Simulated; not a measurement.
**Geometry relaxation of C (part 2 of 2)**

C (P6₃/mmc, 4 atoms in the cell); DFT PBEsol, scalar-relativistic, plane waves, PAW, no spin polarisation; cutoff 420 eV, 12×12×6 k-mesh, Gaussian smearing of 0.02 eV. The structure was built on a prototype by a generator; it need not be a known phase.

Geometry of the input (Å; fractional positions):
```
2.5221  0.0000  0.0000
-1.2610  2.1842  0.0000
0.0000  0.0000  4.1185
C  0.0000  0.0000  0.0000
C  0.0000  0.0000  0.3750
C  0.3333  0.6667  0.5000
C  0.3333  0.6667  0.8750
```

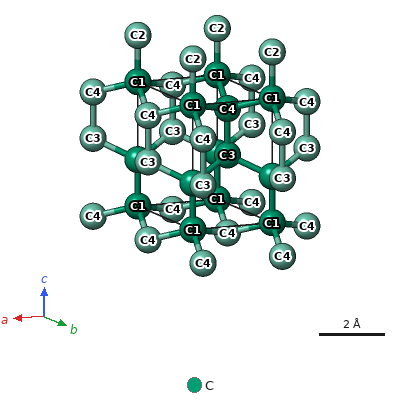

Figure 1. The geometry at step 3 of the log (ball-and-stick view of the cell of the calculation, seen at an oblique angle; neighbours outside the cell are drawn fainter; atoms are numbered from 1 in the order of the input).

What the program printed, continued:
```
Crystal: 4 atoms, lattice volume = 22.504 Å³
iter 1 solved again at ethr=5.09e-9 eV; its pass at ethr=3.10e-3 eV (dr2=8.14e-7 eV) is discarded
SCF iter   1: F=—  HF=-986.577614 eV  |F-HF|=—  |Δ(HF+E_count)|=         —  Δρ=9.98e-5  dr2=8.08e-7  ethr=5.09e-9  ⟨swp⟩=2.1  Hψ=6608  notcnv=0
preconditioner: auto → none  [insulator: Δε(μ)=3.058 eV  Ē_g=16.967 eV  σ=0.020 eV  W_gap=1.00  n_scr=2 (ndim 8)  ℏωp=31.3 eV  f_vac=0.000  D(μ)=0.00/eV (n_scr^D=0)  ε∞_Penn≈4.4]
SCF iter   2: F=—  HF=-986.577613 eV  |F-HF|=—  |Δ(HF+E_count)|=   1.34e-6  Δρ=4.78e-5  dr2=1.68e-7  ethr=5.05e-9  ⟨swp⟩=1.0  Hψ=912  notcnv=0
SCF iter   3: F=-986.577613 eV  HF=-986.577613 eV  |F-HF|=2.98e-10  |Δ(HF+E_count)|=   3.67e-8  Δρ=2.50e-6  dr2=4.04e-10  ethr=8.42e-11  ⟨swp⟩=6.1  Hψ=4776  notcnv=0
SCF 5 converged in 3 iterations: F = -986.577613 eV  dr2 = 4.04e-10
  greatest PAW one-centre occupation: 0.644 electrons in one spin orbital (limit 2), on the C atom at site 3 (counted from 0), in its partial waves of l = 0
relax step   5: F+E_penalty+E_count = -986.57761254 eV  Δ(F+E_penalty+E_count) = -2.053e-5 eV  max|allowed force component| = 8.852e-5 eV/Å  Δτ_max = 0.0001 Å  P = -0.008 GPa  Ω = 22.504 Å³  energy of the carried Pulay correction = +1.210e-3 eV  (3 SCF iters, dr2 threshold 1.35e-8 eV, accepted)
Initial wavefunctions: pseudopotential atomic-orbital guess (no wavefunctions were taken with the density)
iter 1 solved again at ethr=1.76e-8 eV; its pass at ethr=3.10e-3 eV (dr2=2.81e-6 eV) is discarded
SCF iter   1: F=—  HF=-986.576771 eV  |F-HF|=—  |Δ(HF+E_count)|=         —  Δρ=1.40e-4  dr2=5.29e-7  ethr=1.76e-8  ⟨swp⟩=3.4  Hψ=8025  notcnv=0
preconditioner: auto → none  [insulator: Δε(μ)=3.054 eV  Ē_g=16.967 eV  σ=0.020 eV  W_gap=1.00  n_scr=2 (ndim 8)  ℏωp=31.3 eV  f_vac=0.000  D(μ)=0.00/eV (n_scr^D=0)  ε∞_Penn≈4.4]
SCF iter   2: F=—  HF=-986.576770 eV  |F-HF|=—  |Δ(HF+E_count)|=   1.10e-6  Δρ=7.03e-5  dr2=1.26e-7  ethr=3.31e-9  ⟨swp⟩=1.1  Hψ=937  notcnv=0
SCF iter   3: F=—  HF=-986.576770 eV  |F-HF|=—  |Δ(HF+E_count)|=   2.55e-7  Δρ=1.88e-6  dr2=1.08e-10  ethr=7.89e-10  ⟨swp⟩=2.1  Hψ=1517  notcnv=0
SCF iter   4: F=-986.576770 eV  HF=-986.576770 eV  |F-HF|=1.02e-12  |Δ(HF+E_count)|=  2.16e-10  Δρ=1.86e-7  dr2=2.03e-12  ethr=1.00e-12  ⟨swp⟩=5.8  Hψ=3810  notcnv=0
SCF 6 converged in 4 iterations: F = -986.576770 eV  dr2 = 2.03e-12
relax step   6: F+E_penalty+E_count = -986.57677003 eV  Δ(F+E_penalty+E_count) = +8.425e-4 eV  max|allowed force component| = 2.411e-3 eV/Å  Δτ_max = 0.0000 Å  P = -0.078 GPa  Ω = 22.504 Å³  stress off target by 1.95e-1 GPa  SCF on the basis re-selected at this cell (its energy is not comparable with the rows above)  (4 SCF iters)
basis re-selected at this cell: Δ(F+E_penalty+E_count) = +8.425e-4 eV, ΔP = -0.069 GPa vs the last step (what re-selecting the basis moved, of the pressure what is left beyond the Pulay correction that the steps carried, after the strain that the cell walked since its last selection, with what the two solves' SCF thresholds leave and, on support functions, any second-order correction that the steps lacked; it is no measure of the basis error at this ecutwfc). This SCF's stress stands 1.95e-1 GPa from its target on what of the cell is left free (relax.cell.stress_tol is 5.00e-2 GPa) and its largest allowed force component is 2.41e-3 eV/Å (relax.f_tol is 5.00e-3 eV/Å): not within both, so this SCF does not close the relaxation
Crystal: 4 atoms, lattice volume = 22.500 Å³
iter 1 solved again at ethr=6.05e-9 eV; its pass at ethr=3.10e-3 eV (dr2=9.67e-7 eV) is discarded
SCF iter   1: F=—  HF=-986.576803 eV  |F-HF|=—  |Δ(HF+E_count)|=         —  Δρ=8.75e-5  dr2=1.02e-6  ethr=6.05e-9  ⟨swp⟩=2.2  Hψ=6772  notcnv=0
preconditioner: auto → none  [insulator: Δε(μ)=3.055 eV  Ē_g=16.970 eV  σ=0.020 eV  W_gap=1.00  n_scr=2 (ndim 8)  ℏωp=31.3 eV  f_vac=0.000  D(μ)=0.00/eV (n_scr^D=0)  ε∞_Penn≈4.4]
SCF iter   2: F=—  HF=-986.576801 eV  |F-HF|=—  |Δ(HF+E_count)|=   1.79e-6  Δρ=3.46e-5  dr2=1.32e-7  ethr=6.05e-9  ⟨swp⟩=2.0  Hψ=1499  notcnv=0
SCF iter   3: F=-986.576801 eV  HF=-986.576801 eV  |F-HF|=3.79e-10  |Δ(HF+E_count)|=   3.53e-8  Δρ=4.02e-6  dr2=9.10e-10  ethr=5.92e-10  ⟨swp⟩=7.3  Hψ=4616  notcnv=0
SCF 7 converged in 3 iterations: F = -986.576801 eV  dr2 = 9.10e-10
relax step   7: F+E_penalty+E_count = -986.57680141 eV  Δ(F+E_penalty+E_count) = -3.138e-5 eV  max|allowed force component| = 1.705e-4 eV/Å  Δτ_max = 0.0000 Å  P = +0.007 GPa  Ω = 22.500 Å³  energy of the carried Pulay correction = +2.598e-5 eV  (3 SCF iters, dr2 threshold 9.48e-8 eV, accepted)
iter 1 solved again at ethr=1.43e-8 eV; its pass at ethr=3.10e-3 eV (dr2=2.29e-6 eV) is discarded
SCF iter   1: F=—  HF=-986.576806 eV  |F-HF|=—  |Δ(HF+E_count)|=         —  Δρ=4.35e-6  dr2=9.87e-10  ethr=1.43e-8  ⟨swp⟩=3.4  Hψ=8047  notcnv=0
preconditioner: auto → none  [insulator: Δε(μ)=3.054 eV  Ē_g=16.970 eV  σ=0.020 eV  W_gap=1.00  n_scr=2 (ndim 8)  ℏωp=31.3 eV  f_vac=0.000  D(μ)=0.00/eV (n_scr^D=0)  ε∞_Penn≈4.4]
SCF iter   2: F=—  HF=-986.576805 eV  |F-HF|=—  |Δ(HF+E_count)|=   7.88e-7  Δρ=2.14e-6  dr2=2.42e-10  ethr=6.17e-12  ⟨swp⟩=2.8  Hψ=1637  notcnv=0
SCF iter   3: F=-986.576805 eV  HF=-986.576805 eV  |F-HF|=4.32e-12  |Δ(HF+E_count)|=  1.20e-10  Δρ=1.76e-7  dr2=1.17e-12  ethr=1.00e-12  ⟨swp⟩=4.6  Hψ=4101  notcnv=0
SCF 8 converged in 3 iterations: F = -986.576805 eV  dr2 = 1.17e-12
relax step   8: F+E_penalty+E_count = -986.57680479 eV  Δ(F+E_penalty+E_count) = -3.379e-6 eV  max|allowed force component| = 1.536e-4 eV/Å  Δτ_max = 0.0000 Å  P = +0.007 GPa  Ω = 22.500 Å³  stress off target by 1.25e-2 GPa  SCF on the basis re-selected at this cell (its energy is not comparable with the rows above)  (3 SCF iters)
basis re-selected at this cell: Δ(F+E_penalty+E_count) = -3.379e-6 eV, ΔP = -0.000 GPa vs the last step (what re-selecting the basis moved, of the pressure what is left beyond the Pulay correction that the steps carried, after the strain that the cell walked since its last selection, with what the two solves' SCF thresholds leave and, on support functions, any second-order correction that the steps lacked; it is no measure of the basis error at this ecutwfc). This SCF's stress stands 1.25e-2 GPa from its target on what of the cell is left free (relax.cell.stress_tol is 5.00e-2 GPa) and its largest allowed force component is 1.54e-4 eV/Å (relax.f_tol is 5.00e-3 eV/Å): within both
SCF converged after 3 iterations
Free energy (F): -986.576805 eV
Harris-Foulkes:  -986.576805 eV  (|F-HF|=4.32e-12)
Internal energy: -986.576805 eV  (E = F + TS)
E sigma→0 (E₀):  -986.576805 eV
Fermi energy:    15.267580 eV
--- Per-component energies (eV) ---
  E_band       = 70.158876
  E_kinetic    = 369.059903
  E_local      = -243.889795  (includes V_loc(G=0)·N_el)
  E_nonlocal   = 107.050170
  E_hartree    = 53.249427
  E_xc         = -193.807004
  E_vxc        = -241.347432  (∫ρ·V_xc dr)
  E_paw        = -381.402722  (= ΣΔE_a)
  E_vpaw       = -27.212867  (= ΣTr[D̂ρ^β])
  E_aug_tail   = 0.000035  (compensation charges beyond the density's cutoff)
  E_ewald      = -696.921222
  E_core_change = 0.084402  (= ΣΔE_core)
  E_smearing   = -0.000000  (= −TS)
  E_closure    = -0.000000  (closes the sum)
  Σ components = -986.576805   (vs F -986.576805, Δ=0.00e0)
--- Forces (eV/Å), atoms counted from 1 ---
  atom   1  C      0.00000000    -0.00000000     0.00015359
  atom   2  C      0.00000000    -0.00000000    -0.00015359
  atom   3  C     -0.00000000     0.00000000     0.00015359
  atom   4  C     -0.00000000     0.00000000    -0.00015359
  max |Σ_I F_I| component: 1.85e-17 eV/Å
--- Stress (GPa, compression-positive) ---
        0.004386      -0.000000       0.000000
       -0.000000       0.004386       0.000000
        0.000000       0.000000       0.012469
  P = ⅓ Tr σ = 0.0071 GPa (0.071 kbar)
--- Band table (eV; the first three rows and the last of 76) ---
  k-point 0: bands = ["-8.2154", "-2.5449", "-0.1533", "10.6119", "10.6119", "13.2322", "13.7406", "13.7406", "18.6670", "18.6670", "19.0440", "21.9404"]
  k-point 1: bands = ["-8.0264", "-3.6954", "1.3187", "10.7606", "10.7606", "12.0116", "13.4101", "13.4101", "19.0255", "19.0255", "19.7169", "21.9012"]
  k-point 2: bands = ["-7.4615", "-5.2476", "3.8171", "9.4628", "11.1926", "11.1926", "12.6679", "12.6679", "19.8887", "19.8887", "20.7357", "21.7529"]
  k-point 75: bands = ["0.1079", "0.1079", "1.1352", "1.1352", "4.0213", "4.0213", "9.3723", "9.3723", "21.1478", "21.1478", "22.6337", "22.6337"]
--- Relaxed structure (6 steps of the walk, 6 accepted, 2 SCFs on fresh bases) ---
  F+E_penalty+E_count = -986.57680479 eV   max|allowed force component| = 1.536e-4 eV/Å   (the final SCF, on the basis selected at the relaxed cell)
  cell:  # Å, volume = 22.4998 Å³
    - [2.498814988934585, -2.2341255521672735e-37, 0.0]
    - [-1.2494074944672926, 2.1640372597746813, 0.0]
    - [0.0, 0.0, 4.160835855465001]
  atoms:
    - { symbol: C, position: [3.238150502276384e-17, -2.312964641528915e-17, 0.0003016509251197802] }
    - { symbol: C, position: [3.238150502276384e-17, -2.312964641528915e-17, 0.3746983490748803] }
    - { symbol: C, position: [0.33333333333333354, 0.6666666666666669, 0.50030165092512] }
    - { symbol: C, position: [0.33333333333333354, 0.6666666666666669, 0.8746983490748802] }
```

Trajectory as extended XYZ (Å, eV, eV/Å), 8 frames, from step=1 to step=8:
```
4
Lattice="2.5221 0.0000 0.0000 -1.2610 2.1842 0.0000 0.0000 0.0000 4.1185" Properties=species:S:1:pos:R:3:forces:R:3 step=1 energy=-986.55155 pressure_GPa=-3.34
C     0.0000    0.0000    0.0000    0.0000   0.0000   0.0386
C     0.0000    0.0000    1.5444    0.0000   0.0000  -0.0386
C     0.0000    1.4561    2.0593    0.0000   0.0000   0.0386
C     0.0000    1.4561    3.6037    0.0000   0.0000  -0.0386
4
Lattice="2.4967 0.0000 0.0000 -1.2484 2.1622 0.0000 0.0000 0.0000 4.1807" Properties=species:S:1:pos:R:3:forces:R:3 step=2 energy=-986.56870 pressure_GPa=-1.58
C     0.0000    0.0000    0.0079    0.0000   0.0000  -0.4706
C     0.0000    0.0000    1.5599    0.0000   0.0000   0.4706
C     0.0000    1.4415    2.0982    0.0000   0.0000  -0.4706
C     0.0000    1.4415    3.6503    0.0000   0.0000   0.4706
4
Lattice="2.5029 0.0000 0.0000 -1.2515 2.1676 0.0000 0.0000 0.0000 4.1594" Properties=species:S:1:pos:R:3:forces:R:3 step=3 energy=-986.57547 pressure_GPa=-1.33
C     0.0000    0.0000    0.0042    0.0000   0.0000  -0.2186
C     0.0000    0.0000    1.5556    0.0000   0.0000   0.2186
C     0.0000    1.4451    2.0839    0.0000   0.0000  -0.2186
C     0.0000    1.4451    3.6353    0.0000   0.0000   0.2186
4
Lattice="2.4993 0.0000 0.0000 -1.2497 2.1645 0.0000 0.0000 0.0000 4.1605" Properties=species:S:1:pos:R:3:forces:R:3 step=4 energy=-986.57759 pressure_GPa=-0.07
C     0.0000    0.0000    0.0014    0.0000   0.0000  -0.0062
C     0.0000    0.0000    1.5588    0.0000   0.0000   0.0062
C     0.0000    1.4430    2.0816    0.0000   0.0000  -0.0062
C     0.0000    1.4430    3.6391    0.0000   0.0000   0.0062
4
Lattice="2.4992 0.0000 0.0000 -1.2496 2.1644 0.0000 0.0000 0.0000 4.1604" Properties=species:S:1:pos:R:3:forces:R:3 step=5 energy=-986.57761 pressure_GPa=-0.01
C     0.0000    0.0000    0.0013    0.0000   0.0000  -0.0001
C     0.0000    0.0000    1.5589    0.0000   0.0000   0.0001
C     0.0000    1.4429    2.0815    0.0000   0.0000  -0.0001
C     0.0000    1.4429    3.6390    0.0000   0.0000   0.0001
4
Lattice="2.4992 0.0000 0.0000 -1.2496 2.1644 0.0000 0.0000 0.0000 4.1604" Properties=species:S:1:pos:R:3:forces:R:3 step=6 energy=-986.57677 pressure_GPa=-0.08
C     0.0000    0.0000    0.0013    0.0000   0.0000  -0.0024
C     0.0000    0.0000    1.5589    0.0000   0.0000   0.0024
C     0.0000    1.4429    2.0815    0.0000   0.0000  -0.0024
C     0.0000    1.4429    3.6390    0.0000   0.0000   0.0024
4
Lattice="2.4988 0.0000 0.0000 -1.2494 2.1640 0.0000 0.0000 0.0000 4.1608" Properties=species:S:1:pos:R:3:forces:R:3 step=7 energy=-986.57680 pressure_GPa=0.01
C     0.0000    0.0000    0.0013    0.0000   0.0000   0.0002
C     0.0000    0.0000    1.5591    0.0000   0.0000  -0.0002
C     0.0000    1.4427    2.0817    0.0000   0.0000   0.0002
C     0.0000    1.4427    3.6395    0.0000   0.0000  -0.0002
4
Lattice="2.4988 0.0000 0.0000 -1.2494 2.1640 0.0000 0.0000 0.0000 4.1608" Properties=species:S:1:pos:R:3:forces:R:3 step=8 energy=-986.57681 pressure_GPa=0.01
C     0.0000    0.0000    0.0013    0.0000   0.0000   0.0002
C     0.0000    0.0000    1.5591    0.0000   0.0000  -0.0002
C     0.0000    1.4427    2.0817    0.0000   0.0000   0.0002
C     0.0000    1.4427    3.6395    0.0000   0.0000  -0.0002
```

Summary:

- outcome: converged
- space group (tolerance 0.01 Å): P6₃/mmc (194)
- electrons treated: 16
- free energy: −986.5768 eV
- Fermi energy: 15.268 eV
- gap on the k-point mesh: 3.05 eV
- pressure: 0.01 GPa
- final volume: 22.50 Å³
- largest force (length of the vector) at the end: under 0.001 eV/Å
- final cell: a = 2.499 Å, b = 2.499 Å, c = 4.161 Å, α = 90.00°, β = 90.00°, γ = 120.00°
- hardware: 1 thread of Intel Xeon @ 2.50GHz (Skylake/Cascade Lake), 189 GiB of memory available, shared host
- wall time: 41 s
- peak memory: 0.32 GiB
